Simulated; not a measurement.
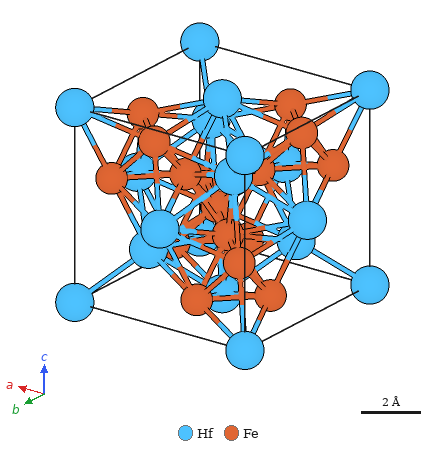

Ball-and-stick drawing of the structure, looking from a general direction. The conventional unit cell is outlined; an atom on or near a face, edge or corner is repeated at each equivalent position.

HfFe$_{2}$, space group Fd-3m (No. 227), a = 7.27 Å, b = 7.27 Å, c = 7.27 Å, α = 90.00°, β = 90.00°, γ = 90.00°.

Theory: DFT, PAW plane waves, r2SCAN, spin-orbit. Numerical settings: 500 eV cutoff, k-points about 0.25 Å⁻¹ apart, Fermi-Dirac smearing of 0.05 eV, spinor wavefunctions. The state is ferrimagnetic, in a cell of 6 atoms.

What is the electronic character?

No gap: in this calculation bands cross the Fermi level.

Would the cell expand or shrink if it could?

The computed pressure is -13.1 GPa (stretched: it would shrink).

The picture shows a generated cell, made by putting these elements into a known structure type (the compound may or may not exist in this form); the geometry isn't optimised. A calculation with the program used it as input.

At this level of theory the cell isn't at rest (stretched, at -13 GPa), so its distances can differ from those at equilibrium, the more so the softer the solid, and its magnetic state may change on relaxation.

Timing: the run behind this (6 atoms in its input) took 6.8 min of wall time on 2 threads (processor not recorded). The program was a development build.
